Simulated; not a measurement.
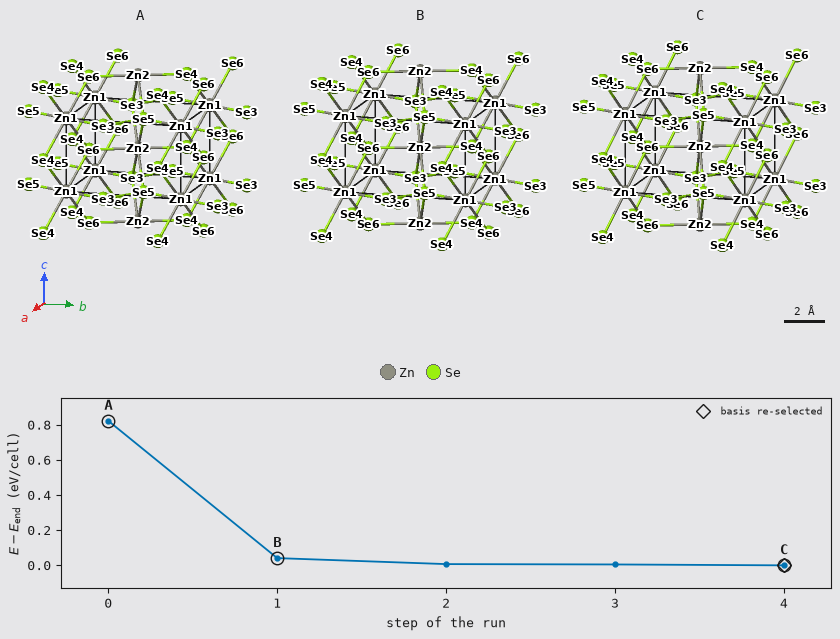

Frames of a relaxation of crystalline ZnSe2 (a generated structure, set up in Pnnm) (coarse preliminary run), marked on the history of the run. A ball-and-stick model of the cell of the calculation, seen slightly off an axis.

Computed with an electronic-structure code, DFT PBE, scalar-relativistic, plane waves, PAW.

Input file:
```yaml
crystal:
  lattice:
    - [5.0007729, 0.0, 0.0]
    - [0.0, 6.07075786, 0.0]
    - [0.0, 0.0, 3.7956315]
  atoms:
    - { symbol: Zn, position: [0.0, 0.0, 0.0] }
    - { symbol: Zn, position: [0.5, 0.5, 0.5] }
    - { symbol: Se, position: [0.20299999, 0.375, 0.0] }
    - { symbol: Se, position: [0.29700001, 0.875, 0.5] }
    - { symbol: Se, position: [0.79700001, 0.625, 0.0] }
    - { symbol: Se, position: [0.70299999, 0.125, 0.5] }
basis:
  ecutwfc: 420
kpoints:
  mp_grid: { grid: [4, 4, 4] }
hamiltonian:
  xc: pbe
scf:
  occupations: { method: gaussian, width: 0.1 }
  lower_state_search: "off"
output:
  forces: true
  stress: true
  eigenvalues: true
relax:
  adjacent_minimum: "off"
  f_tol: 0.04
  max_steps: 70
  cell: { stress_tol: 0.4 }
```

Run as
```bash
dft run input.yaml --threads 1 --pin off --max-ram 2560MiB --backend cpu --events-out ev --progress --plain --runs-dir out
```

**Describe the path.**

The largest moves relative to the cell, 0.12 Å, are those of Se3, Se4, Se5 and Se6. Se3 goes along [−1 1 0]. Zn stays in place. The volume changes by +15.5 %, with a 5.001 → 5.170 Å (+3.4 %), b 6.071 → 6.338 Å (+4.4 %), c 3.796 → 4.061 Å (+7.0 %). Some distances before and after: Zn1–Se3 2.493 → 2.658 Å, Zn1–Se4 2.527 → 2.682 Å, Se3–Se5 2.535 → 2.403 Å. Among the angles between lasting bonds that change: Zn1–Se3–Zn2 120.9° → 117.5°, Zn2–Se3–Se5 106.9° → 109.7°. The space group stays Pnnm (No. 58). Over 3 accepted moves (4 points after the start) the energy falls by 0.823 eV per cell of the calculation. Largest force component: 1.1 eV/Å at the start, 0.038 eV/Å at the end. Pressure: 10.08 GPa at the start and −0.02 GPa at the end. At 1 point the geometry stayed and the basis and grid were re-selected for the new cell (energy shift of 5.1 meV per cell of the calculation at most each time). From step 0 to 1: Se atoms move most (0.11 Å), volume +12.6 %, energy −0.782 eV per cell of the calculation. From step 1 to 4: Se atoms move most (0.04 Å), volume +2.6 %, energy −41.3 meV per cell of the calculation.

| step | E − E(0), meV/atom | largest force component, eV/Å | pressure, GPa | volume, Å³/atom | note |
| --- | --- | --- | --- | --- | --- |
| 0 | 0.00 | 1.0795 | 10.08 | 19.205 |  |
| 1 | -130.28 | 0.2608 | 1.11 | 21.617 |  |
| 2 | -135.97 | 0.0939 | 0.28 | 22.132 |  |
| 3 | -136.31 | 0.0383 | 0.00 | 22.180 |  |
| 4 | -137.16 | 0.0381 | -0.02 | 22.180 | same geometry, new basis |

Cost: the PBE cell relaxation behind this (6 atoms in its input) took 59 s of wall time on one thread of Intel Xeon at 2.7 GHz, with a peak memory of 0.5 GiB. The host was shared with other jobs. The program was a development build.
